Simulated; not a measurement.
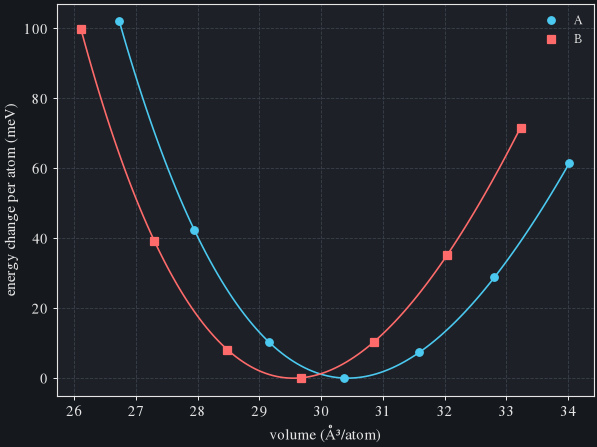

The figure compares two calculations of the energy against volume, each curve from its own zero. The first is for Bi, space group P6/mmm (No. 191).

The cell holds 3 atoms.

How it was computed, with an electronic-structure code: plane-wave DFT, scalar-relativistic PAW made under PBE with cores redone for the functional, no dispersion; the given relaxed cell is scaled uniformly, energy at zero smearing counts from the unscaled cell, pressure at the given Fermi-Dirac smearing is positive in compression. Level: LDA, no spin polarisation.

wave cutoff 420 eV; smearing width 0.1 eV; k mesh 8×8×11.

In the second, the level changes from LDA to PBEsol, each curve being scaled from that level's own relaxed cell. The second calculation uses k mesh 7×7×11.

Which of A and B is the second calculation, and what did the change do?

Answer. A. The equilibrium volume rises from 29.55 to 30.43 Å³/atom (+3.0 %) and the bulk modulus falls from 62.9 to 57.2 GPa (−9.1 %).

V0 and the bulk modulus come from third-order Birch–Murnaghan fits.

Time and hardware: 14 timed runs behind this (inputs of 3 atoms) took 1.3 to 4 s of wall time each (median 2.4 s), on 2 threads of AMD EPYC 9R45 (Zen 5) or Intel Xeon Platinum 8488C (Sapphire Rapids). The hosts were shared, and the program was a development build.
